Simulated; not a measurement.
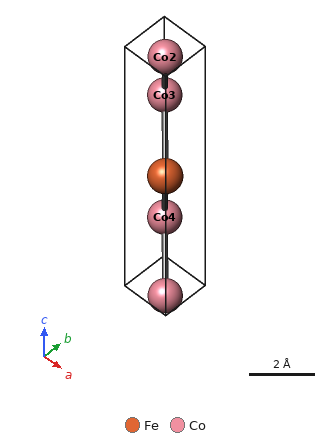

The input geometry (ball-and-stick view of the cell of the calculation, seen at an oblique angle; atoms are numbered from 1 in the order of the input). An atom can appear more than once, as a periodic image. Near neighbours in the periodic cell (some may lie outside the picture): Fe has 6 Co at 2.55 Å and 6 Fe at 2.50 Å; Co has 12 Co at 2.47 to 2.50 Å; Co has 9 Co at 2.47 to 2.50 Å and 3 Fe at 2.55 Å.

## FeCo$_{3}$: band-structure calculation

System: FeCo$_{3}$ (P-6m2, 4 atoms in the cell).
Method: DFT PBE, scalar-relativistic, plane waves, PAW, spin-polarised.

The structure was made by a generator, so it may or may not be a known phase. Figures and captions count atoms from 1; the log counts them from 0 in places.

## Output
```
Warning: the band count 44 (scf.n_extra_bands) hosts the net moment |M| = 8.2300 μB (N_el = 67) but caps the reachable moment at 2·n_bands − N_el = 21.0000 μB, below the 46 bands that the automatic rule leaves for it — a moment growing past the seed, or the majority channel's smearing tail, pins there with fewer empty majority states than that count leaves; raise or omit scf.n_extra_bands unless the cap is intended
Warning: checkpoint.read: spin seed differs: saved 87918159f895…, current d2f393540bdf…; the loaded state replaces the seed-built initial guess (but the starting_ns of a DFT+U solve that opens without the state's occupation matrices), so the run may converge into the producing seed's basin, or, where the symmetry group that follows from this deck's starting moments and starting_ns does not hold the saved magnetisation, lose that magnetisation at its first build. Where atoms have moved since the state was saved, this difference can also decide whether moments are moved with them. A self-consistent run of this deck without the state starts from its starting moments and, under a DFT+U term, its starting_ns
scf.n_extra_bands = 10 over 34 filled bands (N_el = 67.0): the run solves 44 bands
Engine: dft, x86_64-unknown-linux-gnu
Pseudopotentials: kind: paw
Pseudopotential: Fe, paw, valence charge 16, recommended cutoff 420 eV (normal), Fe.paw
Pseudopotential: Co, paw, valence charge 17, recommended cutoff 420 eV (normal), Co.paw
Functional definition: PBE
  parameter kappa = 0.804
  parameter beta = 0.06672455060314922
  exchange = pbe_x(kappa = kappa, mu = beta*pi^2/3)
  correlation = pbe_c(beta = beta)
Crystal: 4 atoms, lattice volume = 44.351 Å³
Basis set: ecut = 420 eV, 849 PW (Γ), exchange–correlation on 36×36×120 points (8 copies of the dense FFT grid, shifted against one another)
Bands: 44, of which v1, the nominal top of the filled ones, is band 34 counted from 1 (33 counted from 0)
Symmetry: 12 space group operations
Space group: P-6m2 (ITA 187), of the structure as read, at distance tolerance 3.5e-5 Å
Magnetic group: BNS 187.209 (UNI 1439), of the structure as read, at distance tolerance 3.5e-5 Å
k-points: 244 of 3456 (time reversal used)
Non-local potential: Fe, projectors of the file, l = 0: 3, l = 1: 2, l = 2: 3, l = 3: 1
Non-local potential: Co, projectors of the file, l = 0: 3, l = 1: 2, l = 2: 3, l = 3: 1
PAW form: soft (Blöchl's): semilocal exchange-correlation on the pseudo side does not see the compensation charge
PAW one-centre angular grid: Fe, 590 points (default); XC on 64 Gauss nodes
PAW one-centre angular grid: Co, 590 points (default); XC on 64 Gauss nodes
Initial density: read from a saved state, or passed on in memory by an earlier SCF of this step, an earlier step, the calling program or the single point that the run made first
Stability of the state it starts from, as read at its close in the collinear treatment: not read negative (Ritz values of 1 − χ₀K, real part plus size of imaginary part, from 0.40 to 0.52, by its mixing steps under the symmetry group of the SCF that read it); its run was given moments
Starting moments: Σ|m| = 8.23 μB on 4 of 4 sites; this step starts from the density that it was given
Initial wavefunctions: pseudopotential atomic-orbital guess
Functional: x = pbe(κ = 0.804, μ = 0.2195149727645171), c = pbe(β = 0.06672455060314922)
iter 1 solved again at ethr=6.46e-9 eV; its pass at ethr=3.10e-3 eV (dr2=4.33e-6 eV) is discarded
SCF iter   1: F=—  HF=-19858.754747 eV  |F-HF|=—  |Δ(HF+E_count)|=         —  Δρ=7.57e-7 (↑4.53e-7 ↓7.57e-7)  dr2=7.43e-10  dr2_m=6.17e-11  M=7.231 μB ∫|m|=7.817 μB  β_m=0.30  ethr=6.46e-9  ⟨swp⟩=4.0  Hψ=140670  notcnv=0
preconditioner: auto → Kerker (q_TF=auto, 2.922 Å⁻¹)  [metal: Δε(μ)=0.003 eV  Ē_g=7.764 eV  σ=0.100 eV  W_gap=0.02  n_scr=12 (ndim 8)  ℏωp=33.0 eV  f_vac=0.000  D(μ)=4.65/eV (n_scr^D=64)]
spin=Collinear: Kerker preconditioning applied to the charge; magnetization (m = ρ↑ − ρ↓) channel mixes plain (no charge-response kernel on spin).
SCF iter   2: F=-19858.754747 eV  HF=-19858.754747 eV  |F-HF|=2.23e-9  |Δ(HF+E_count)|=   6.07e-9  Δρ=1.47e-6 (↑5.81e-7 ↓1.47e-6)  dr2=2.32e-9  dr2_m=1.12e-10  M=7.231 μB ∫|m|=7.817 μB  ethr=1.11e-12  ⟨swp⟩=8.9  Hψ=120713  notcnv=0
SCF 1 converged in 2 iterations: F = -19858.754747 eV  dr2 = 2.32e-9
  greatest PAW one-centre occupation: 1.002 electrons in one spin orbital (limit 2), on the Fe atom at site 0 (counted from 0), in its partial waves of l = 1
NSCF: frozen V_eff on 129 k-points
NSCF: frozen V_eff on 425 k-points
SCF converged after 2 iterations
Magnetization: 7.2307 μB (37.1153 up, 29.8847 down)
Absolute magnetization: 7.8187 μB (∫|ρ↑−ρ↓|, with the PAW one-centre terms)
Spin contamination: 0.1216 ħ² per cell (⟨S²⟩ above its minimum at these occupations)
Per-site moments (μB) at R_I (Å): [(2.4286569908581286, 1.0297761082317982), (1.6705933288022525, 1.019745990607759), (1.6949963366862295, 1.019745990607759), (1.6949963366862295, 1.019745990607759)]
Free energy (F): -19858.754747 eV
Harris-Foulkes:  -19858.754747 eV  (|F-HF|=2.23e-9)
Internal energy: -19858.731482 eV  (E = F + TS)
E sigma→0 (E₀):  -19858.743114 eV
Entropy (-TS):   -0.023265 eV (-5.816 meV/atom)
Fermi energy:    18.412194 eV
--- Per-component energies (eV) ---
  E_band       = -955.321685
  E_kinetic    = 1710.654561
  E_local      = -10690.900391  (includes V_loc(G=0)·N_el)
  E_nonlocal   = 1582.370416
  E_hartree    = 4487.567016
  E_xc         = -594.469244
  E_vxc        = -766.775254  (∫ρ·V_xc dr)
  E_paw        = -5912.630641  (= ΣΔE_a)
  E_vpaw       = -1765.806686  (= ΣTr[D̂ρ^β])
  E_aug_tail   = 0.001136  (compensation charges beyond the density's cutoff)
  E_ewald      = -10441.324334
  E_smearing   = -0.023265  (= −TS)
  E_closure    = -0.000000  (closes the sum)
  Σ components = -19858.754747   (vs F -19858.754747, Δ=0.00e0)
--- Forces (eV/Å), atoms counted from 1 ---
  atom   1  Fe     0.00000000     0.00000000     0.00000000
  atom   2  Co     0.00000000     0.00000000     0.00000000
  atom   3  Co    -0.00000000    -0.00000000    -0.00168985
  atom   4  Co    -0.00000000     0.00000000     0.00168985
  max |Σ_I F_I| component: 1.39e-17 eV/Å
--- Stress (GPa, compression-positive) ---
        0.022199      -0.000000       0.000000
        0.000000       0.022199       0.000000
        0.000000       0.000000       0.019870
  P = ⅓ Tr σ = 0.0214 GPa (0.214 kbar)
--- Band table (eV; the first three rows and the last of 488) ---
  k-point 0 ↑: bands = ["-77.5697", "-77.5475", "-77.5281", "-69.6971", "-40.9192", "-40.7464", "-40.7086", "-40.7086", "-40.7019", "-40.7019", "-40.6654", "-40.6557", "-40.6557", "-35.7927", "-35.5168", "-35.5168", "9.5726", "11.7293", "11.7816", "13.3571", "15.5581", "15.5878", "15.8244", "15.8244", "15.8507", "15.8507", "15.8678", "15.9940", "15.9940", "16.2966", "16.2966", "16.6425", "16.6425", "17.3614", "17.3614", "17.4365", "17.4365", "17.7332", "17.7332", "18.1404", "24.5359", "32.6603", "32.8717", "40.0337"]
  k-point 1 ↑: bands = ["-77.5697", "-77.5475", "-77.5281", "-69.6971", "-40.9191", "-40.7469", "-40.7086", "-40.7086", "-40.7020", "-40.7020", "-40.6651", "-40.6557", "-40.6557", "-35.7927", "-35.5168", "-35.5168", "9.6394", "11.1652", "12.3354", "13.3404", "15.5785", "15.6849", "15.8113", "15.8113", "15.8507", "15.8586", "15.8586", "16.0020", "16.0020", "16.2796", "16.2796", "16.6828", "16.6828", "17.2601", "17.2601", "17.5135", "17.5135", "17.7312", "17.7312", "17.8701", "24.9418", "30.8778", "34.7056", "40.0033"]
  k-point 2 ↑: bands = ["-77.5697", "-77.5475", "-77.5281", "-69.6971", "-40.9188", "-40.7478", "-40.7086", "-40.7086", "-40.7020", "-40.7020", "-40.6644", "-40.6557", "-40.6557", "-35.7927", "-35.5168", "-35.5168", "9.8356", "10.6343", "12.8118", "13.2765", "15.6431", "15.8021", "15.8035", "15.8035", "15.8487", "15.8487", "15.9886", "16.0333", "16.0333", "16.2410", "16.2410", "16.7823", "16.7823", "17.1191", "17.1191", "17.2419", "17.5864", "17.5864", "17.7249", "17.7249", "25.9899", "29.0866", "36.6393", "39.8119"]
  k-point 243 ↓: bands = ["-75.4669", "-75.4319", "-75.4319", "-66.7899", "-38.8839", "-38.8829", "-38.8768", "-38.8277", "-38.8260", "-38.7960", "-38.7299", "-38.7238", "-38.6884", "-33.0362", "-33.0351", "-32.8783", "15.6338", "15.7222", "15.8069", "15.8379", "15.9976", "16.0631", "16.0720", "16.1757", "16.9528", "17.0041", "17.2105", "17.4156", "18.1894", "18.4079", "19.1587", "19.4183", "19.5006", "19.6390", "19.7112", "20.1112", "24.5740", "24.5751", "24.5873", "24.8657", "24.9709", "25.2415", "28.8864", "29.0300"]
--- Löwdin populations: 4 sites ---
  site symbol       q [e]    m [muB]
     0     Fe     15.8040     2.4764
     1     Co     16.7849     1.6545
     2     Co     16.7738     1.6751
     3     Co     16.7738     1.6751
  spilling = 0.012886 (of n_electrons = 67.000000)
--- Bader charges: 4 sites ---
  site symbol  charge [e]  shift [e]    m [muB]
     0     Fe      0.0904     0.0004     2.4062
     1     Co      0.0044     0.0000     1.5979
     2     Co     -0.0474     0.0002     1.6133
     3     Co     -0.0474     0.0002     1.6133
  estimated error of the sums over rays = 2.7e-4 e
```

## File bader_charges.tsv
```
# site	symbol	x_ang	y_ang	z_ang	partial_charge_e	electrons	volume_ang3	relative_density_drop	shared_charge_e	partial_wave_shift_e	spin_moment_mub
# quadrature_error_electrons = 2.7e-4
0	Fe	1.2482	0.7207	4.1087	0.09043	25.90957	11.21	-	0.09043	0.00035	2.40623
1	Co	1.2482	0.7207	0.0000	0.00443	26.99557	10.83	-	0.00443	0.00004	1.59786
2	Co	0.0000	1.4413	6.2090	-0.04744	27.04744	11.16	-	-0.04744	0.00020	1.61330
3	Co	0.0000	1.4413	2.0085	-0.04743	27.04743	11.16	-	-0.04743	0.00020	1.61330
```

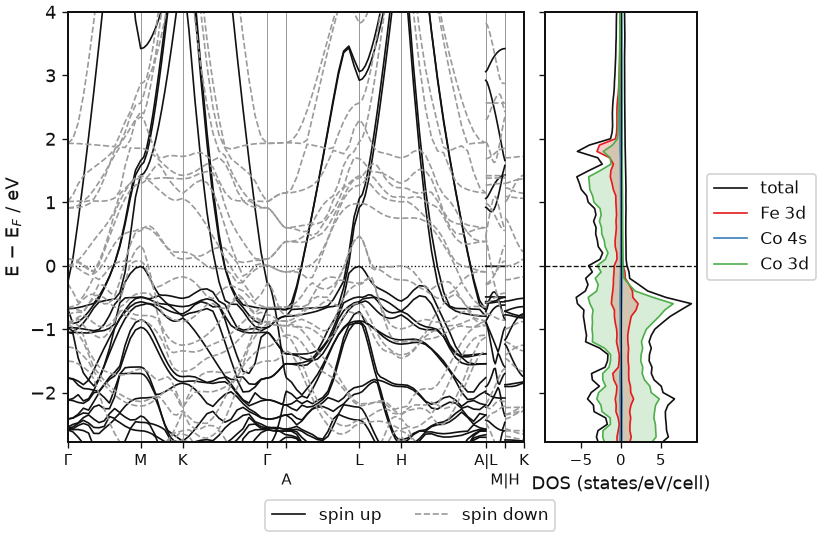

Band structure along Γ–M–K–Γ–A–L–H–A|L–M|H–K and density of states (projected on Löwdin-orthogonalised atomic shells), with energies from the Fermi level. Bands cross the Fermi level: a metal at this level of theory.

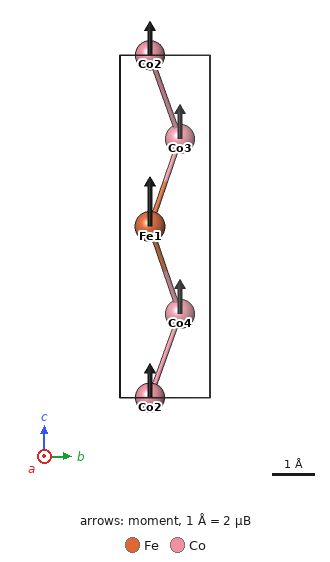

Magnetic moments of the sites as black arrows (ball-and-stick view of the cell of the calculation, along the a axis; atoms are numbered from 1 in the order of the input); small moments hardly show. The run is collinear, so the axis drawn is arbitrary. Site moments: Fe1 (2.43 μB); Co3, Co4 (1.69 μB); Co2 (1.67 μB). They are counted near the atoms and needn't add up to the moment of the cell.

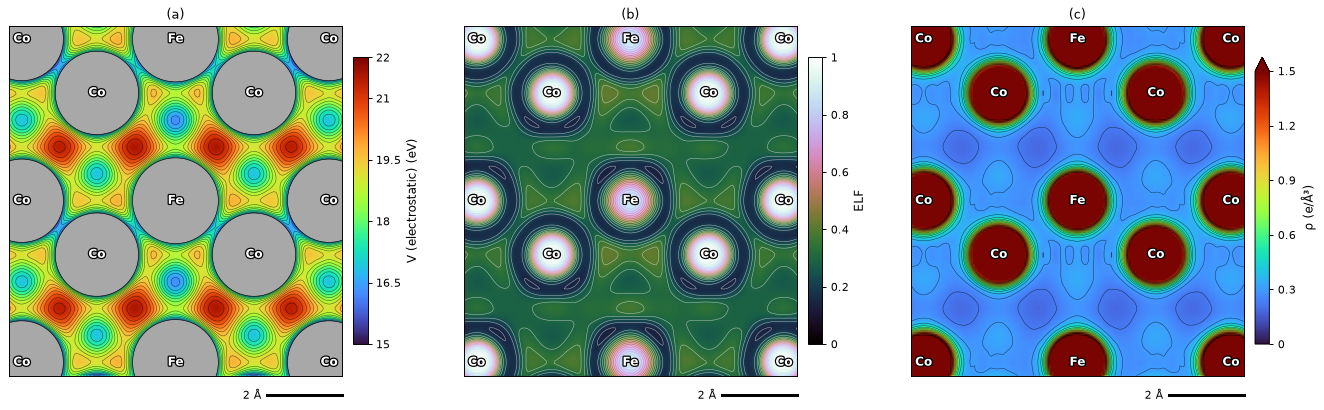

(a) electrostatic potential energy of an electron; (b) ELF; (c) valence pseudo-density on the (110) plane of the conventional cell. Grey discs, where drawn, cover atomic cores. Co–Co (2.47 Å): ρ is about 0.35 e/Å³ halfway; the ELF is about 0.25 at the midpoint (no shared electron pair). Fe–Co (2.55 Å): the density is about 0.31 e/Å³ at the midpoint; the ELF is about 0.25 at the midpoint; no localised pair between them. Away from the nuclei the density in this plane falls to 0.19 e/Å³ at its lowest. The strong features right at Fe and Co lie inside the PAW spheres (semicore, d or f shells) and say nothing about bonding. Outside the cores the potential energy rises away from the atoms and is highest about 1.8 Å from the nearest atoms; outside the discs it spans about 6 eV, and its zero is arbitrary. In a PAW calculation such maps are meaningful between the atoms, not at the nuclei.

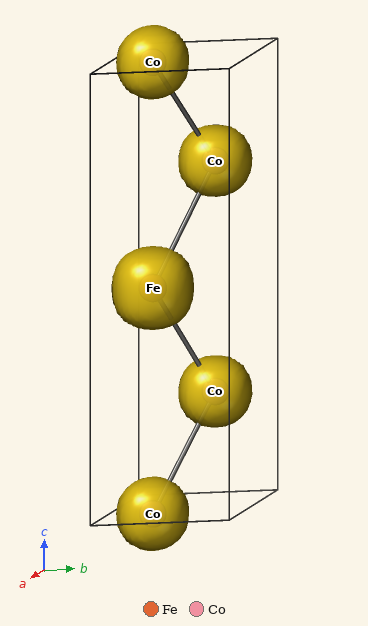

Isosurfaces of the spin density (up minus down) at +0.3 (yellow) and −0.3 e/Å³ (cyan), seen slightly off an axis. Sticks mark near contacts. The outline is the cell set on symmetry axes. The cell of the calculation (4 atoms) carries 7.2 μB net. Only one sign reaches the isovalue.

This output came from the following input.

## Input
```yaml
crystal:
  lattice:
    - [2.4964269291, 0.0, 0.0]
    - [-1.2482134646, 2.1619691392, 0.0]
    - [0.0, 0.0, 8.2174861856]
  atoms:
    - { symbol: Fe, position: [0.6666666667, 0.3333333333, 0.5], spin: 2.67 }
    - { symbol: Co, position: [0.6666666667, 0.3333333333, 0.0], spin: 1.84 }
    - { symbol: Co, position: [0.3333333333, 0.6666666667, 0.7555858071], spin: 1.86 }
    - { symbol: Co, position: [0.3333333333, 0.6666666667, 0.2444141929], spin: 1.86 }
basis:
  ecutwfc: 420
kpoints:
  mp_grid: { grid: [24, 24, 6] }
  band_path:
    path:
      - [[0.0, 0.0, 0.0], [0.5, 0.0, 0.0], [0.33333333, 0.33333333, 0.0], [0.0, 0.0, 0.0], [0.0, 0.0, 0.5], [0.5, 0.0, 0.5], [0.33333333, 0.33333333, 0.5], [0.0, 0.0, 0.5]]
      - [[0.5, 0.0, 0.5], [0.5, 0.0, 0.0]]
      - [[0.33333333, 0.33333333, 0.5], [0.33333333, 0.33333333, 0.0]]
    npoints: 14
hamiltonian:
  xc: pbe
scf:
  occupations: { method: gaussian, width: 0.1 }
  n_extra_bands: 10
output:
  forces: true
  stress: true
  eigenvalues: true
  populations: true
  dos: { projected: true, de: 0.02, nscf_kmesh: { grid: [29, 29, 8] } }
  bader: true
  write_density: true
  write_potential: true
  elf: true
  volumetric_format: npy
magnetization:
  spin_polarized: true
checkpoint:
  read: start.run
  write: ck
  compress: false
  write_wavefunctions: false
  write_every: 100000
```

Command:
```bash
dft run input.yaml --threads 4 --pin off --max-ram 8192MiB --backend cpu --events-out ev --progress --plain --runs-dir out
```

## Results in brief

- outcome: converged
- space group (tolerance 0.01 Å): P-6m2 (187)
- electrons treated: 67
- free energy: −19858.7547 eV
- Fermi energy: 18.412 eV
- gap on the k-point mesh: none (metallic)
- net moment of the cell: 7.23 μB
- integrated absolute moment: 7.82 μB
- pressure: 0.02 GPa
- largest force (length of the vector): 0.002 eV/Å
- hardware: 4 threads of Intel Xeon (Granite Rapids), 192 GiB of memory available, shared host
- wall time: 33 s (CPU time 2.1 min)
- peak memory: 0.97 GiB

## Remarks

Notes on the run: no lower state was ruled out.
